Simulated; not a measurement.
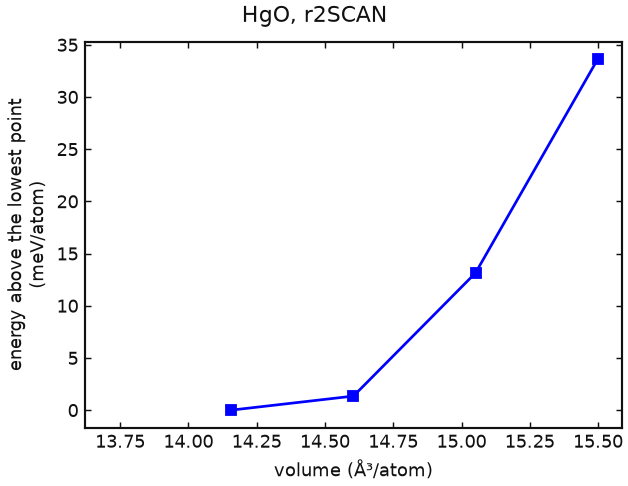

The picture above shows the energy above the lowest point against volume for HgO, space group Fm-3m (No. 225) (one of a set of cubic test structures, which need not be the stable phase).

Calculation (development build): equation of state of a cubic crystal from periodic Kohn-Sham density functional theory without spin, third-order Birch-Murnaghan fit to the free energies; pressure corrected for the finite basis. Level: r2SCAN, no spin-orbit coupling.

structure type rock salt; atoms in cell 2; space group number 225; lattice centring face-centred primitive; k mesh 12×12×12; occupation method Fermi–Dirac; occupation width 0.1 eV; wave cutoff 500 eV; datasets soft-1 PAW; density tolerance 1e−07 eV; bands 17; density cutoff ratio 4; search for lower states default.

The point at volume 13.71 Å³/atom is left out of the plot. What does the calculation give there?

```json
{"volume (Å³/atom)": "13.71", "energy above the lowest point (meV/atom)": "11.3"}
```

Keep in mind: cubic model structure, not the ambient form.
